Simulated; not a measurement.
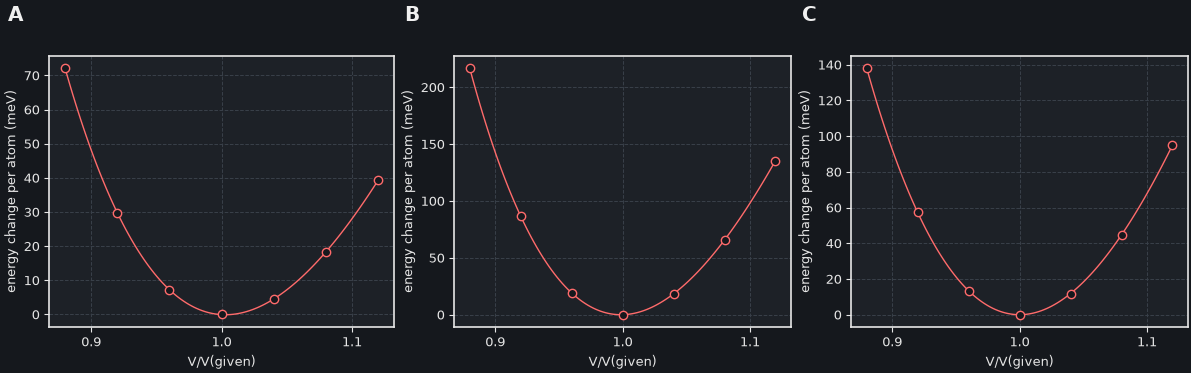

Each panel shows the energy change per atom against V/V(given) for one of these solids: C, Fd-3m (No. 227), 5.6 Å³/atom; Pt, Pm-3m (No. 221), 17.3 Å³/atom; Zn, Im-3m (No. 229), 14.3 Å³/atom.

Calculation: plane-wave DFT, scalar-relativistic PAW made under PBE with cores redone for the functional, no dispersion; the given relaxed cell is scaled uniformly, energy at zero smearing counts from the unscaled cell, pressure at the given Fermi-Dirac smearing is positive in compression. Level: PBEsol, no spin polarisation.

**Which panel belongs to which solid?**

A is Zn (energy change per atom from 0.00 meV to 72.12 meV, V0 14.35 Å³/atom, B0 81.5 GPa); B is Pt (energy change per atom from 0 meV to 217 meV, V0 17.31 Å³/atom, B0 217 GPa); C is C (energy change per atom from 0 meV to 138 meV, V0 5.61 Å³/atom, B0 449 GPa).

Cost: 21 timed runs behind this (PBEsol equation of state) took 0.42 to 1.5 s of wall time each (median 0.69 s), on 2 threads (processor not recorded). The program was a development build.
